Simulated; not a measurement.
Ta5N6

```yaml
crystal:
  lattice:
    - [5.17600, 0.00000, 0.00000]
    - [-2.58800, 4.48255, 0.00000]
    - [0.00000, 0.00000, 10.24947]
  atoms:
    - { symbol: Ta, position: [0.33333, 0.66667, 0.00000] }
    - { symbol: Ta, position: [0.66667, 0.33333, 0.50000] }
    - { symbol: Ta, position: [0.66667, 0.33333, 0.00000] }
    - { symbol: Ta, position: [0.33333, 0.66667, 0.50000] }
    - { symbol: Ta, position: [0.32475, 0.00000, 0.25000] }
    - { symbol: Ta, position: [0.32475, 0.32475, 0.75000] }
    - { symbol: Ta, position: [0.00000, 0.32475, 0.25000] }
    - { symbol: Ta, position: [0.67525, 0.00000, 0.75000] }
    - { symbol: Ta, position: [0.67525, 0.67525, 0.25000] }
    - { symbol: Ta, position: [0.00000, 0.67525, 0.75000] }
    - { symbol: N, position: [0.33681, 0.00000, 0.62112] }
    - { symbol: N, position: [0.33681, 0.33681, 0.12112] }
    - { symbol: N, position: [0.00000, 0.33681, 0.62112] }
    - { symbol: N, position: [0.66319, 0.00000, 0.12112] }
    - { symbol: N, position: [0.66319, 0.66319, 0.62112] }
    - { symbol: N, position: [0.00000, 0.66319, 0.12112] }
    - { symbol: N, position: [0.00000, 0.66319, 0.37888] }
    - { symbol: N, position: [0.66319, 0.66319, 0.87888] }
    - { symbol: N, position: [0.66319, 0.00000, 0.37888] }
    - { symbol: N, position: [0.00000, 0.33681, 0.87888] }
    - { symbol: N, position: [0.33681, 0.33681, 0.37888] }
    - { symbol: N, position: [0.33681, 0.00000, 0.87888] }
```

Space group P6₃/mcm; computed pressure about 10 GPa in this cell.

The calculation used an electronic-structure code, DFT, PBE, plane-wave PAW, default files, scalar-relativistic.

Core electrons are frozen (PAW), and the valence fields are smoothed inside the atomic spheres.

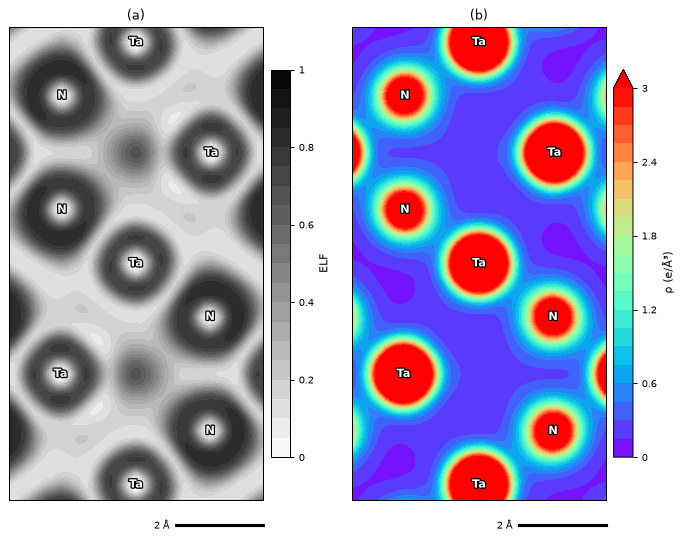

Figure 1. (a) ELF; (b) valence charge density (pseudo) on the (100) plane of the conventional cell.

Question: Interpret the plot.

Answer:
- The section cuts through Ta and N sites.
- Ta–N (2.12 Å): ρ is about 0.67 e/Å³ halfway; the ELF peaks at about 0.80 in the valence shell of N, 0.6 Å from its nucleus, and drops to about 0.20 between the two atoms (no localised pair shows between them).
- Ta–Ta (3.10 Å): the density is about 0.24 e/Å³ at the midpoint; the ELF is about 0.20 at the midpoint (no localised pair shows between them).
- Between the atoms the lowest density in this plane is 0.12 e/Å³.
- The features right at Ta lie inside the PAW spheres, where the map follows smoothed inner orbitals and isn't to be read closely.

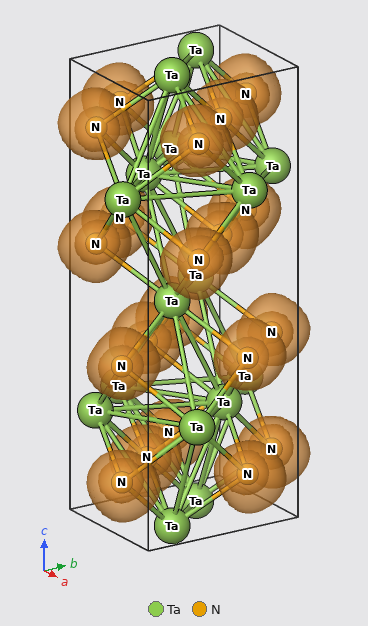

Figure 2. Isosurface of the electron localisation function at 0.75 (orange), seen slightly off an axis. Core shells and regions of very low density are left out. Sticks mark near contacts.

Question: Identify the bonds, lone pairs and shells in this picture.

Answer: At this value the surface marks out twelve regions wrapped around N (the valence shell of each), counted in one cell of 22 atoms. Any copies at cell faces, edges or corners count once. Along the contacts the grid gives the following. Ta–Ta (2.91 Å): the ELF is about 0.30 at the midpoint: no localised pair shows between them.

Question: Does the calculation make it a metal, or give it a gap?

Answer: It has no gap at the Fermi level in this calculation; for some compounds with open d or f shells that is a failure of the functional, or of the magnetic order tried, and not a property.

The run behind this (22 atoms in its input) took 14 s (wall time) on 4 threads of AMD EPYC 9R45 (Zen 5), with a peak memory of 1.4 GiB. Command: `dft run input.yaml --threads 4 --pin off --max-ram 8192MiB --backend cpu --events-out ev --progress --plain --runs-dir out`. The host was shared with other jobs. The program was a development build.
